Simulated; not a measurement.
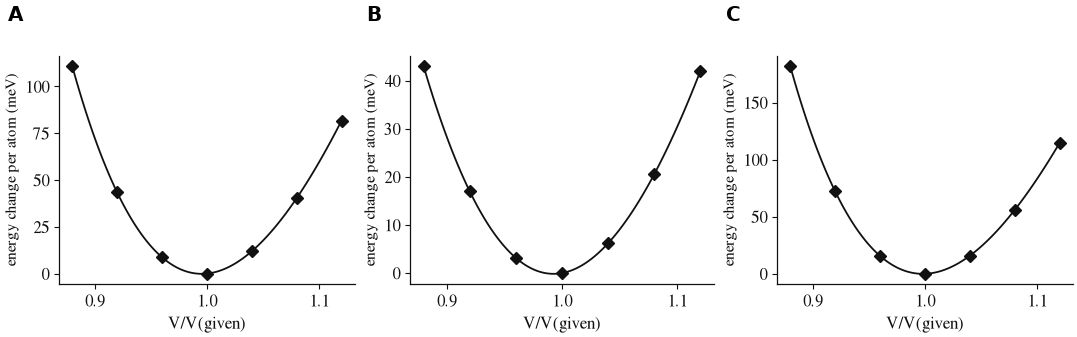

Each panel shows the energy change per atom against V/V(given) for one of these solids: Co, Pm-3m (No. 221), 12.2 Å³/atom; La, P6_3/mmc (No. 194), 39.3 Å³/atom; Pt, Pm-3m (No. 221), 18.4 Å³/atom.

How it was computed, with an electronic-structure code: plane-wave DFT, scalar-relativistic PAW made under PBE with cores redone for the functional, no dispersion; the given relaxed cell is scaled uniformly, energy at zero smearing counts from the unscaled cell, pressure at the given Fermi-Dirac smearing is positive in compression. Level: revPBE, no spin polarisation.

Which panel belongs to which solid?

Answer. A is Co (energy change per atom from 0 meV to 111 meV, V0 12.11 Å³/atom, B0 173 GPa); B is La (energy change per atom from 0.00 meV to 43.04 meV, V0 39.03 Å³/atom, B0 24.2 GPa); C is Pt (energy change per atom from 0 meV to 182 meV, V0 18.32 Å³/atom, B0 173 GPa).

For Co, limits of the calculation: held non-magnetic: a magnetic state may lie lower.

Cost: 21 timed runs behind this (revPBE equation of state) took 0.74 to 2.2 s of wall time each (median 1.1 s), on 2 threads of Arm Neoverse N1 (where recorded). Some hosts were shared, and the program was a development build.
